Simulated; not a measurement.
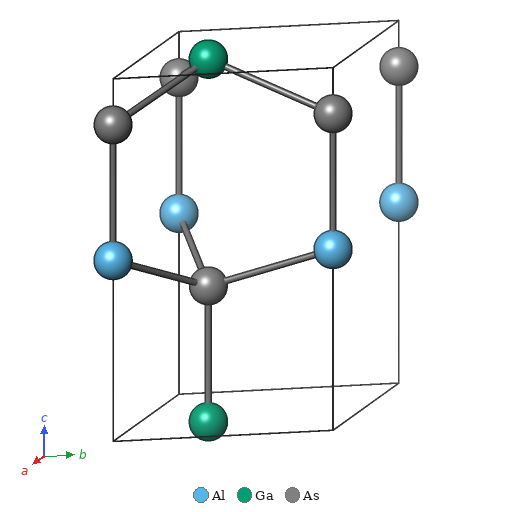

System: AlGaAs₂, space group P3m1 (No. 156) (cell built by us, not taken from a database). The picture shows the conventional cell.

Starting cell:
```xyz
4
Lattice="4.0457 0.0000 0.0000 -2.0228 3.5037 0.0000 0.0000 0.0000 6.6596" Properties=species:S:1:pos:R:3 pbc="T T T"
Al    0.0000    0.0000    3.3219
Ga    2.0228    1.1679    0.0051
As    2.0228    1.1679    2.4997
As    0.0000    0.0000    5.8142
```

One of the inputs:
```
crystal:
  lattice:
    - [4.0456759, 0.0, 0.0]
    - [-2.022838, 3.5036581, 0.0]
    - [0.0, 0.0, 6.659586]
  atoms:
    - { symbol: Al, position: [0.0, 0.0, 0.498812] }
    - { symbol: Ga, position: [0.6666667, 0.3333333, 0.000771] }
    - { symbol: As, position: [0.6666667, 0.3333333, 0.375359] }
    - { symbol: As, position: [0.0, 0.0, 0.873058] }
basis:
  ecutwfc: 420
kpoints:
  mp_grid: { grid: [12, 12, 4] }
hamiltonian:
  xc: pbe
scf:
  occupations: { method: gaussian, width: 0.02 }
output:
  forces: true
  stress: true
  eigenvalues: true
  write_density: true
  write_potential: true
  elf: true
  volumetric_format: npy
relax:
  adjacent_minimum: "off"
  f_tol: 0.01
  max_steps: 80
  cell: { stress_tol: 0.05 }
```

Launched with:
```bash
dft run input.yaml --threads 1 --pin off --max-ram 3072MiB --backend cpu --events-out ev --progress --plain --runs-dir out
```

Computed with an electronic-structure code: third-order Birch-Murnaghan fit to density functional energies at scaled volumes of the given relaxed cell, shape and atoms relaxed at each volume (as far as symmetry leaves them free); energies count from the fitted minimum; plane waves with PAW datasets, Γ-centred k mesh. Level: PBE, no spin polarisation.

wave cutoff 420 eV; k mesh 12×12×4; occupations Gaussian; smearing width 0.02 eV.

Describe the result: the energy above the minimum and pressure against volume. The volume takes the values 20.767, 21.475, 22.183, 22.891, 23.599, 24.307, 25.015, 25.959 Å³/atom.

A third-order Birch–Murnaghan fit gives V0 = 23.60 Å³/atom, B0 = 63.8 GPa and B′ = 4.5. The energy above the minimum is 85.7 meV/atom at volume 20.767 Å³/atom and 39.3 meV/atom at 25.959 Å³/atom; the lowest computed point is at volume 23.599 Å³/atom (0.0 meV/atom), and no other minimum shows. The pressure falls from 10.89 GPa at volume 20.767 Å³/atom to −4.89 GPa at 25.959 Å³/atom, and changes sign near 23.60 Å³/atom.

```tsv
volume (Å³/atom)	energy above the minimum (meV/atom)	pressure (GPa)
20.767	85.7	10.89
21.475	45.4	7.46
22.183	19.0	4.56
22.891	4.5	2.09
23.599	0.0	0.01
24.307	4.0	-1.76
25.015	15.1	-3.26
25.959	39.3	-4.89
```

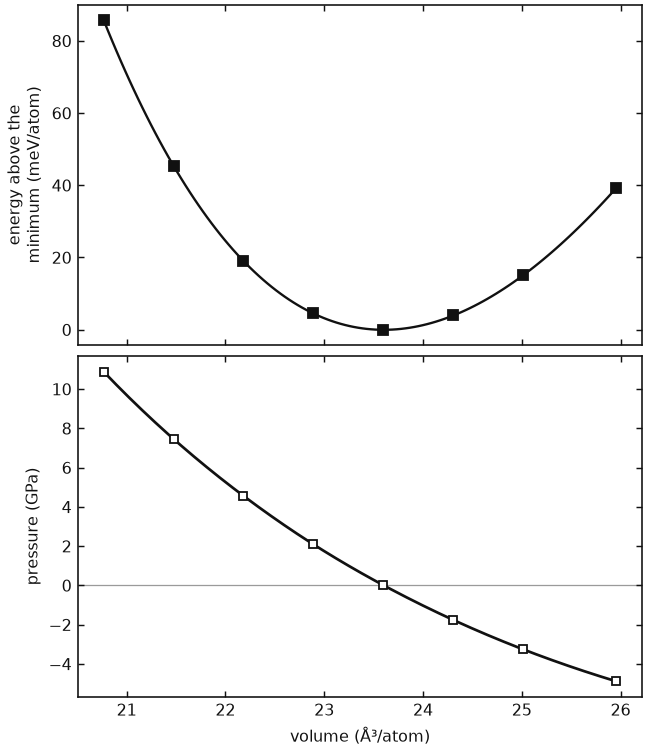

Limits of the calculation: a crossing between the sampled k points may be missed.

Wall time of the runs with 4 atoms in the input, where recorded: PBE cell relaxation, 30 s; PBE fixed-volume relaxation (7 runs), 34 to 55 s each. They ran on one thread of Intel Xeon Platinum 8488C (Sapphire Rapids). Each time covers all that its run computed. The hosts were shared with other jobs. The program was a development build.
